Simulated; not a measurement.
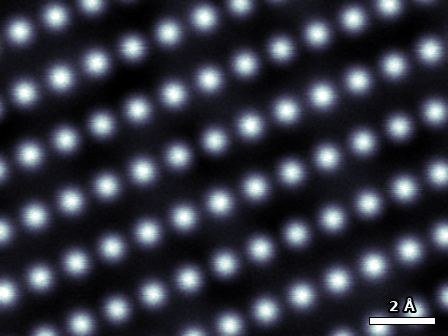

HAADF-like image of Si (Pm-3m, No. 221). The image is simulated as a sum over atoms of Z^1.7, blurred by a 0.61 Å probe (no channelling). The probe carries 15 % of its weight in a tail 2.5 times as wide. Shot noise, a slight drift and the speckle of an amorphous layer were added. Atomic positions: the input geometry of a calculation; the starting structure was generated, so it need not be a known form of this composition.

```xyz
1
Lattice="2.5895 0.0000 0.0000 0.0000 2.5895 0.0000 0.0000 0.0000 2.5895" Properties=species:S:1:pos:R:3 pbc="T T T"
Si    0.0000    0.0000    0.0000
```

**Along which zone axis is the crystal seen: [110], [001], [111] or [221]? (Directions equivalent by symmetry count as one.)**

[221]. The projected cells are 1.83 × 2.59 Å, 90° for [110]; 2.59 × 2.59 Å, 90° for [001]; 2.11 × 2.11 Å, 120° for [111]; 1.22 × 1.93 Å, 108° for [221], and the image repeats as the [221] one does.

Time and hardware: the calculation behind this took 0.91 s of wall time on 2 threads (processor not recorded). The program was a development build.
